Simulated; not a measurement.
**ZnS: LAPW beside PAW, part 1 of 2**

Aim: solve ZnS at one geometry with all-electron LAPW, PAW with frozen cores and datasets made for this crystal, and see where they agree. The cell is first relaxed from a guess with PAW; it needn't be the stable phase of this composition.

Program: an electronic-structure code. Level of theory: DFT PBE, scalar-relativistic. These are calculated values, not measurements.

**The experiment to reproduce.**

From a printed reference work, monograph, for a bulk crystal of ZnS at 4 K: band gap 3.911 eV (direct).

A printed reference work, data compilation reports, for a bulk crystal of ZnS at 300 K: lattice constant c 6.2576 Å.

The results are compared with them further down.

## (1) The starting structure

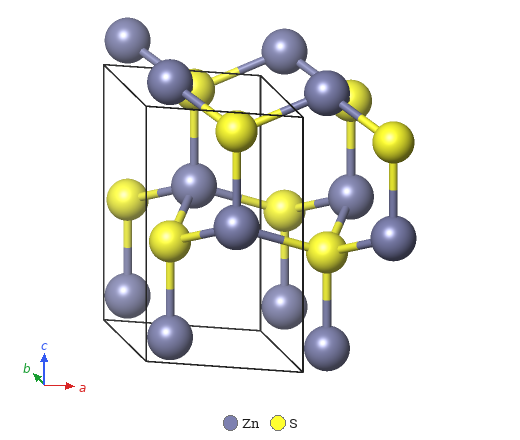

The starting structure, seen slightly off an axis (zinc blue, sulfur yellow). 2×2×1 cells are drawn. Atoms on the faces are drawn again on the opposite ones.

As a file:

```cif
data_structure
_symmetry_space_group_name_H-M 'P6_3mc'
_symmetry_Int_Tables_number 186
_cell_length_a 3.8021
_cell_length_b 3.8021
_cell_length_c 6.1974
_cell_angle_alpha 90.000
_cell_angle_beta 90.000
_cell_angle_gamma 120.000
_cell_volume 77.59
loop_
_atom_site_label
_atom_site_type_symbol
_atom_site_symmetry_multiplicity
_atom_site_Wyckoff_symbol
_atom_site_fract_x
_atom_site_fract_y
_atom_site_fract_z
_atom_site_occupancy
Zn1 Zn 2 b 0.33333 0.66667 0.00000 1
S1 S 2 b 0.33333 0.66667 0.37600 1
```

The file gives the conventional cell by its symmetry; the runs use the cell typed in the input.

Atoms are numbered in the order of the input: Zn1, Zn2, S3, S4.

## (2) Cell and atoms relaxed first

File input.yaml:

```yaml
crystal:
  lattice:
    - [3.8020776069, 0.0, 0.0]
    - [-1.9010388034, 3.2926957947, 0.0]
    - [0.0, 0.0, 6.1973864992]
  atoms:
    - { symbol: Zn, position: [0.3333333333, 0.6666666667, 0.0] }
    - { symbol: Zn, position: [0.6666666667, 0.3333333333, 0.5] }
    - { symbol: S, position: [0.3333333333, 0.6666666667, 0.376] }
    - { symbol: S, position: [0.6666666667, 0.3333333333, 0.876] }
kpoints:
  mp_grid: { grid: [12, 12, 7] }
scf:
  occupations: { method: fermi_dirac, width: 0.03 }
hamiltonian:
  xc: pbe
  pseudopotentials: { kind: paw }
output:
  forces: true
  stress: true
relax:
  f_tol: 0.005
  max_steps: 80
  cell: {}
```

The run is started by

```
$ dft run input.yaml --threads 1 --pin off --max-ram 3072MiB --backend cpu --events-out ev --progress --plain --runs-dir out
```

Log:

```text
Engine: dft
Pseudopotentials: kind: paw
Pseudopotential: Zn, paw, valence charge 12, recommended cutoff 420 eV (normal)
Pseudopotential: S, paw, valence charge 6, recommended cutoff 420 eV (normal)
Functional definition: PBE
  parameter kappa = 0.804
  parameter beta = 0.06672455060314922
  exchange = pbe_x(kappa = kappa, mu = beta*pi^2/3)
  correlation = pbe_c(beta = beta)
Crystal: 4 atoms, lattice volume = 77.586 Å³
Basis set: ecut = 420 eV, 1521 PW (Γ), exchange–correlation on 54×54×90 points (8 copies of the dense FFT grid, shifted against one another)
Bands: 22, of which v1, the nominal top of the filled ones, is band 18 counted from 1 (17 counted from 0)
Symmetry: 12 space group operations
Space group: P63mc (ITA 186), of the structure as read, at distance tolerance 4.3e-5 Å
k-points: 76 of 1008 (time reversal used)
Non-local potential: Zn, projectors of the file, l = 0: 2, l = 1: 2, l = 2: 3, l = 3: 1
Non-local potential: S, projectors of the file, l = 0: 2, l = 1: 2, l = 2: 2
PAW form: soft (Blöchl's): semilocal exchange-correlation on the pseudo side does not see the compensation charge
PAW one-centre angular grid: Zn, 590 points (default); XC on 64 Gauss nodes
PAW one-centre angular grid: S, 110 points (default); XC on 64 Gauss nodes
Initial density: superposition of atomic densities (neutral atoms: chi_scale 0, normalization atom), corrected by the library's trained network
Initial wavefunctions: pseudopotential atomic-orbital guess
Functional: x = pbe(κ = 0.804, μ = 0.2195149727645171), c = pbe(β = 0.06672455060314922)
SCF iter   1: F=—  HF=-8445.427698 eV  |F-HF|=—  |Δ(HF+E_count)|=         —  Δρ=5.06e-4  dr2=1.92e-4  ethr=1.77e-3  ⟨swp⟩=6.0  Hψ=8123  notcnv=0
preconditioner: auto → Resta (q_TF=auto, 2.401 Å⁻¹)  ε∞=6.6  [insulator: Δε(μ)=2.271 eV  Ē_g=10.713 eV  σ=0.030 eV  W_gap=1.00  n_scr=22 (ndim 8)  ℏωp=25.3 eV  f_vac=0.038  D(μ)=0.00/eV (n_scr^D=0)  ε∞_Penn≈6.6]
SCF iter   2: F=—  HF=-8445.428070 eV  |F-HF|=—  |Δ(HF+E_count)|=   3.72e-4  Δρ=4.38e-4  dr2=1.15e-4  ethr=5.34e-7  ⟨swp⟩=2.6  Hψ=4003  notcnv=0
SCF iter   3: F=—  HF=-8445.428149 eV  |F-HF|=—  |Δ(HF+E_count)|=   7.82e-5  Δρ=1.35e-4  dr2=1.26e-5  ethr=3.20e-7  ⟨swp⟩=2.0  Hψ=2890  notcnv=0
SCF iter   4: F=—  HF=-8445.428098 eV  |F-HF|=—  |Δ(HF+E_count)|=   5.04e-5  Δρ=6.94e-5  dr2=4.05e-6  ethr=3.50e-8  ⟨swp⟩=2.0  Hψ=3040  notcnv=0
SCF iter   5: F=—  HF=-8445.428098 eV  |F-HF|=—  |Δ(HF+E_count)|=   5.39e-7  Δρ=2.51e-5  dr2=4.39e-7  ethr=1.13e-8  ⟨swp⟩=2.1  Hψ=2693  notcnv=0
SCF iter   6: F=-8445.428098 eV  HF=-8445.428098 eV  |F-HF|=2.11e-9  |Δ(HF+E_count)|=   3.09e-7  Δρ=1.07e-5  dr2=6.97e-8  ethr=2.78e-10  ⟨swp⟩=4.0  Hψ=6080  notcnv=0
SCF 1 converged in 6 iterations: F = -8445.428098 eV  dr2 = 6.97e-8
relax step   1: F+E_penalty+E_count = -8445.42809802 eV  Δ(F+E_penalty+E_count) = +0.000e0 eV  max|allowed force component| = 2.008e-2 eV/Å  Δτ_max = 0.0000 Å  P = +3.023 GPa  Ω = 77.586 Å³  (6 SCF iters, dr2 threshold 1.00e-7 eV, accepted)
Crystal: 4 atoms, lattice volume = 79.375 Å³
Basis set: ecut = 420 eV, 1545 PW (Γ), exchange–correlation on 54×54×90 points (8 copies of the dense FFT grid, shifted against one another)
Initial density: handed on by an earlier stage of this run
Initial wavefunctions: those handed on with the density
iter 1 solved again at ethr=2.67e-6 eV; its pass at ethr=3.10e-3 eV (dr2=9.60e-4 eV) is discarded
SCF iter   1: F=—  HF=-8445.451824 eV  |F-HF|=—  |Δ(HF+E_count)|=         —  Δρ=1.15e-3  dr2=9.04e-4  ethr=2.67e-6  ⟨swp⟩=2.2  Hψ=10027  notcnv=0
preconditioner: auto → Resta (q_TF=auto, 2.391 Å⁻¹)  ε∞=6.6  [insulator: Δε(μ)=2.155 eV  Ē_g=10.610 eV  σ=0.030 eV  W_gap=1.00  n_scr=22 (ndim 8)  ℏωp=25.0 eV  f_vac=0.042  D(μ)=0.00/eV (n_scr^D=0)  ε∞_Penn≈6.6]
SCF iter   2: F=—  HF=-8445.451679 eV  |F-HF|=—  |Δ(HF+E_count)|=   1.45e-4  Δρ=5.51e-4  dr2=2.81e-4  ethr=2.51e-6  ⟨swp⟩=2.0  Hψ=2911  notcnv=0
SCF iter   3: F=—  HF=-8445.451632 eV  |F-HF|=—  |Δ(HF+E_count)|=   4.70e-5  Δρ=4.44e-4  dr2=8.88e-5  ethr=7.80e-7  ⟨swp⟩=2.0  Hψ=2879  notcnv=0
SCF iter   4: F=—  HF=-8445.451603 eV  |F-HF|=—  |Δ(HF+E_count)|=   2.94e-5  Δρ=9.87e-5  dr2=1.12e-5  ethr=2.47e-7  ⟨swp⟩=2.0  Hψ=2888  notcnv=0
SCF iter   5: F=—  HF=-8445.451613 eV  |F-HF|=—  |Δ(HF+E_count)|=   1.01e-5  Δρ=2.96e-5  dr2=8.97e-7  ethr=3.12e-8  ⟨swp⟩=2.3  Hψ=2972  notcnv=0
SCF iter   6: F=-8445.451615 eV  HF=-8445.451615 eV  |F-HF|=8.65e-8  |Δ(HF+E_count)|=   1.79e-6  Δρ=7.26e-6  dr2=3.72e-8  ethr=1.11e-9  ⟨swp⟩=4.1  Hψ=6085  notcnv=0
SCF 2 converged in 6 iterations: F = -8445.451615 eV  dr2 = 3.72e-8
relax step   2: F+E_penalty+E_count = -8445.45161470 eV  Δ(F+E_penalty+E_count) = -2.352e-2 eV  max|allowed force component| = 8.654e-3 eV/Å  Δτ_max = 0.0041 Å  P = +1.224 GPa  Ω = 79.375 Å³  energy of the carried Pulay correction = -7.706e-4 eV  (6 SCF iters, dr2 threshold 4.00e-7 eV, accepted)
Crystal: 4 atoms, lattice volume = 80.644 Å³
Basis set: ecut = 420 eV, 1581 PW (Γ), exchange–correlation on 54×54×90 points (8 copies of the dense FFT grid, shifted against one another)
iter 1 solved again at ethr=1.10e-6 eV; its pass at ethr=3.10e-3 eV (dr2=3.98e-4 eV) is discarded
SCF iter   1: F=—  HF=-8445.456308 eV  |F-HF|=—  |Δ(HF+E_count)|=         —  Δρ=6.95e-4  dr2=3.66e-4  ethr=1.10e-6  ⟨swp⟩=2.1  Hψ=10049  notcnv=0
preconditioner: auto → Resta (q_TF=auto, 2.385 Å⁻¹)  ε∞=6.5  [insulator: Δε(μ)=2.081 eV  Ē_g=10.536 eV  σ=0.030 eV  W_gap=1.00  n_scr=22 (ndim 8)  ℏωp=24.8 eV  f_vac=0.043  D(μ)=0.00/eV (n_scr^D=0)  ε∞_Penn≈6.5]
SCF iter   2: F=—  HF=-8445.456189 eV  |F-HF|=—  |Δ(HF+E_count)|=   1.19e-4  Δρ=3.39e-4  dr2=1.18e-4  ethr=1.02e-6  ⟨swp⟩=2.0  Hψ=2900  notcnv=0
SCF iter   3: F=—  HF=-8445.456200 eV  |F-HF|=—  |Δ(HF+E_count)|=   1.09e-5  Δρ=2.82e-4  dr2=3.63e-5  ethr=3.28e-7  ⟨swp⟩=2.0  Hψ=2878  notcnv=0
SCF iter   4: F=—  HF=-8445.456188 eV  |F-HF|=—  |Δ(HF+E_count)|=   1.16e-5  Δρ=6.33e-5  dr2=4.66e-6  ethr=1.01e-7  ⟨swp⟩=2.0  Hψ=2888  notcnv=0
SCF iter   5: F=—  HF=-8445.456193 eV  |F-HF|=—  |Δ(HF+E_count)|=   4.75e-6  Δρ=2.04e-5  dr2=4.20e-7  ethr=1.29e-8  ⟨swp⟩=2.3  Hψ=2962  notcnv=0
SCF iter   6: F=-8445.456194 eV  HF=-8445.456194 eV  |F-HF|=3.66e-8  |Δ(HF+E_count)|=   9.17e-7  Δρ=4.62e-6  dr2=1.45e-8  ethr=1.11e-9  ⟨swp⟩=4.0  Hψ=6080  notcnv=0
SCF 3 converged in 6 iterations: F = -8445.456194 eV  dr2 = 1.45e-8
relax step   3: F+E_penalty+E_count = -8445.45619406 eV  Δ(F+E_penalty+E_count) = -4.579e-3 eV  max|allowed force component| = 3.087e-3 eV/Å  Δτ_max = 0.0009 Å  P = +0.081 GPa  Ω = 80.644 Å³  energy of the carried Pulay correction = -1.306e-3 eV  (6 SCF iters, dr2 threshold 4.00e-7 eV, accepted)
Crystal: 4 atoms, lattice volume = 80.739 Å³
iter 1 solved again at ethr=1.23e-8 eV; its pass at ethr=3.10e-3 eV (dr2=4.43e-6 eV) is discarded
SCF iter   1: F=—  HF=-8445.456245 eV  |F-HF|=—  |Δ(HF+E_count)|=         —  Δρ=7.18e-5  dr2=2.89e-6  ethr=1.23e-8  ⟨swp⟩=2.1  Hψ=9054  notcnv=0
preconditioner: auto → Resta (q_TF=auto, 2.385 Å⁻¹)  ε∞=6.5  [insulator: Δε(μ)=2.078 eV  Ē_g=10.530 eV  σ=0.030 eV  W_gap=1.00  n_scr=22 (ndim 8)  ℏωp=24.8 eV  f_vac=0.042  D(μ)=0.00/eV (n_scr^D=0)  ε∞_Penn≈6.5]
SCF iter   2: F=—  HF=-8445.456180 eV  |F-HF|=—  |Δ(HF+E_count)|=   6.50e-5  Δρ=3.62e-5  dr2=9.07e-7  ethr=8.02e-9  ⟨swp⟩=2.0  Hψ=2888  notcnv=0
SCF iter   3: F=—  HF=-8445.456181 eV  |F-HF|=—  |Δ(HF+E_count)|=   1.14e-7  Δρ=2.05e-5  dr2=2.07e-7  ethr=2.52e-9  ⟨swp⟩=2.0  Hψ=2823  notcnv=0
SCF iter   4: F=—  HF=-8445.456180 eV  |F-HF|=—  |Δ(HF+E_count)|=   4.35e-8  Δρ=6.00e-6  dr2=4.05e-8  ethr=5.76e-10  ⟨swp⟩=2.0  Hψ=2888  notcnv=0
SCF iter   5: F=-8445.456181 eV  HF=-8445.456181 eV  |F-HF|=7.18e-9  |Δ(HF+E_count)|=   3.15e-8  Δρ=1.83e-6  dr2=3.91e-9  ethr=5.02e-11  ⟨swp⟩=4.0  Hψ=6080  notcnv=0
SCF 4 converged in 5 iterations: F = -8445.456181 eV  dr2 = 3.91e-9
relax step   4: F+E_penalty+E_count = -8445.45618051 eV  Δ(F+E_penalty+E_count) = +1.354e-5 eV  max|allowed force component| = 6.886e-4 eV/Å  Δτ_max = 0.0005 Å  P = +0.000 GPa  Ω = 80.739 Å³  energy of the carried Pulay correction = -1.346e-3 eV  (5 SCF iters, dr2 threshold 1.81e-8 eV, accepted)
Initial wavefunctions: pseudopotential atomic-orbital guess (no wavefunctions were taken with the density)
iter 1 solved again at ethr=1.60e-7 eV; its pass at ethr=3.10e-3 eV (dr2=5.75e-5 eV) is discarded
SCF iter   1: F=—  HF=-8445.453997 eV  |F-HF|=—  |Δ(HF+E_count)|=         —  Δρ=4.05e-4  dr2=4.11e-6  ethr=1.60e-7  ⟨swp⟩=3.0  Hψ=12778  notcnv=0
preconditioner: auto → Resta (q_TF=auto, 2.385 Å⁻¹)  ε∞=6.5  [insulator: Δε(μ)=2.080 eV  Ē_g=10.531 eV  σ=0.030 eV  W_gap=1.00  n_scr=22 (ndim 8)  ℏωp=24.8 eV  f_vac=0.042  D(μ)=0.00/eV (n_scr^D=0)  ε∞_Penn≈6.5]
SCF iter   2: F=—  HF=-8445.456594 eV  |F-HF|=—  |Δ(HF+E_count)|=   2.60e-3  Δρ=2.19e-4  dr2=3.53e-6  ethr=1.14e-8  ⟨swp⟩=2.0  Hψ=3009  notcnv=0
SCF iter   3: F=—  HF=-8445.457383 eV  |F-HF|=—  |Δ(HF+E_count)|=   7.89e-4  Δρ=7.41e-5  dr2=1.22e-7  ethr=9.81e-9  ⟨swp⟩=2.0  Hψ=2881  notcnv=0
SCF iter   4: F=—  HF=-8445.457501 eV  |F-HF|=—  |Δ(HF+E_count)|=   1.18e-4  Δρ=4.63e-6  dr2=1.16e-8  ethr=3.38e-10  ⟨swp⟩=2.0  Hψ=3040  notcnv=0
SCF iter   5: F=—  HF=-8445.457501 eV  |F-HF|=—  |Δ(HF+E_count)|=   2.03e-8  Δρ=2.41e-6  dr2=2.88e-9  ethr=3.21e-11  ⟨swp⟩=2.0  Hψ=2867  notcnv=0
SCF iter   6: F=—  HF=-8445.457501 eV  |F-HF|=—  |Δ(HF+E_count)|=   3.72e-8  Δρ=1.16e-6  dr2=9.58e-10  ethr=8.01e-12  ⟨swp⟩=2.0  Hψ=2899  notcnv=0
SCF iter   7: F=—  HF=-8445.457501 eV  |F-HF|=—  |Δ(HF+E_count)|=   1.82e-8  Δρ=2.96e-7  dr2=1.28e-10  ethr=2.66e-12  ⟨swp⟩=2.1  Hψ=2960  notcnv=0
SCF iter   8: F=-8445.457501 eV  HF=-8445.457501 eV  |F-HF|=3.64e-12  |Δ(HF+E_count)|=  2.95e-10  Δρ=3.44e-8  dr2=1.70e-12  ethr=1.00e-12  ⟨swp⟩=4.1  Hψ=6089  notcnv=0
SCF 5 converged in 8 iterations: F = -8445.457501 eV  dr2 = 1.70e-12
relax step   5: F+E_penalty+E_count = -8445.45750126 eV  Δ(F+E_penalty+E_count) = -1.321e-3 eV  max|allowed force component| = 6.627e-4 eV/Å  Δτ_max = 0.0000 Å  P = -0.002 GPa  Ω = 80.739 Å³  stress off target by 2.04e-3 GPa  SCF on the basis re-selected at this cell (its energy is not comparable with the rows above)  (8 SCF iters)
basis re-selected at this cell: Δ(F+E_penalty+E_count) = -1.321e-3 eV, ΔP = -0.002 GPa vs the last step (what re-selecting the basis moved, of the pressure what is left beyond the Pulay correction that the steps carried, after the strain that the cell walked since its last selection, with what the two solves' SCF thresholds leave and, on support functions, any second-order correction that the steps lacked; it is no measure of the basis error at this ecutwfc). This SCF's stress stands 2.04e-3 GPa from its target on what of the cell is left free (relax.cell.stress_tol is 5.00e-2 GPa) and its largest allowed force component is 6.63e-4 eV/Å (relax.f_tol is 5.00e-3 eV/Å): within both
SCF converged after 8 iterations
Free energy (F): -8445.457501 eV
Harris-Foulkes:  -8445.457501 eV  (|F-HF|=3.64e-12)
Internal energy: -8445.457501 eV  (E = F + TS)
E sigma→0 (E₀):  -8445.457501 eV
Fermi energy:    6.570976 eV
--- Per-component energies (eV) ---
  E_band       = 2.365651
  E_kinetic    = 475.626657
  E_local      = -4117.763449  (includes V_loc(G=0)·N_el)
  E_nonlocal   = 1285.944587
  E_hartree    = 1721.310890
  E_xc         = -468.200319
  E_vxc        = -278.303828  (∫ρ·V_xc dr)
  E_paw        = -4857.648607  (= ΣΔE_a)
  E_vpaw       = -805.759428  (= ΣTr[D̂ρ^β])
  E_aug_tail   = -0.000706  (compensation charges beyond the density's cutoff)
  E_ewald      = -2484.726554
  E_smearing   = -0.000000  (= −TS)
  E_closure    = -0.000000  (closes the sum)
  Σ components = -8445.457501   (vs F -8445.457501, Δ=0.00e0)
--- Forces (eV/Å), atoms counted from 1 ---
  atom   1  Zn    -0.00000000    -0.00000000     0.00066246
  atom   2  Zn     0.00000000     0.00000000     0.00066246
  atom   3  S     -0.00000000    -0.00000000    -0.00066297
  atom   4  S      0.00000000     0.00000000    -0.00066297
  max |Σ_I F_I| component: 1.02e-6 eV/Å
--- Stress (GPa, compression-positive) ---
       -0.001380       0.000000       0.000000
        0.000000      -0.001380       0.000000
        0.000000       0.000000      -0.002041
  P = ⅓ Tr σ = -0.0016 GPa (-0.016 kbar)
--- Relaxed structure (4 steps of the walk, 4 accepted, 1 SCFs on fresh bases) ---
  F+E_penalty+E_count = -8445.45750126 eV   max|allowed force component| = 6.627e-4 eV/Å   (the final SCF, on the basis selected at the relaxed cell)
  cell:  # Å, volume = 80.7394 Å³
    - [3.845177354970113, -2.9194759629023344e-11, 1.430715099985462e-35]
    - [-1.922588677459773, 3.3300212714753687, 3.6455711123445494e-34]
    - [2.3320656135023247e-35, 6.996196840506976e-34, 6.305537269337328]
  atoms:
    - { symbol: Zn, position: [0.3333333333333332, 0.6666666666666665, 0.0007272006952509283] }
    - { symbol: Zn, position: [0.6666666666666664, 0.3333333333333332, 0.5007272006952509] }
    - { symbol: S, position: [0.3333333333333332, 0.6666666666666665, 0.37527279930474905] }
    - { symbol: S, position: [0.6666666666666664, 0.3333333333333332, 0.8752727993047491] }
```

Wall time 56 s (1 thread of Arm Neoverse V1, shared host); peak memory 0.39 GiB.

Step by step:

| step | energy from step 1 (eV/cell) | largest force component (eV/Å) | pressure (GPa) | volume (Å³) |
| --- | --- | --- | --- | --- |
| 1 | 0.0000 | 0.0201 | 3.02 | 77.59 |
| 2 | -0.0235 | 0.0087 | 1.22 | 79.37 |
| 3 | -0.0281 | 0.0031 | 0.08 | 80.64 |
| 4 | -0.0281 | 0.0007 | 0.00 | 80.74 |
| 5 | -0.0294 | 0.0007 | 0.00 | 80.74 |

Step 1 is the start. Step 5 repeats the geometry before it on a plane-wave basis chosen anew for that cell, so its energy need not be comparable with the rows above.

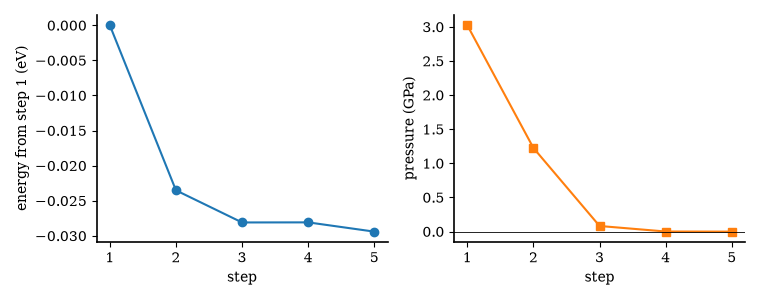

Energy and pressure along the relaxation.

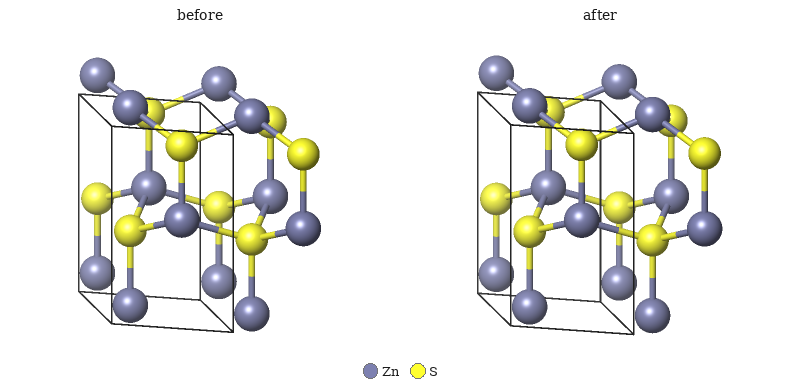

The structure before (left) and after (right) the relaxation, drawn at the same scale.

|  | before | after | change |
| --- | --- | --- | --- |
| a (Å) | 3.802 | 3.845 | +1.1 % |
| b (Å) | 3.802 | 3.845 | +1.1 % |
| c (Å) | 6.197 | 6.306 | +1.7 % |
| volume (Å³/atom) | 19.40 | 20.18 | +4.1 % |
| shortest distance (Å) | 2.326 | 2.357 | +1.3 % |
| space group (0.01 Å) | P6_3mc | P6_3mc | same |

Forces and stress were held to the start's 12 operations: a distortion of lower symmetry was not tested.

(Continued in part 2 of 2.)
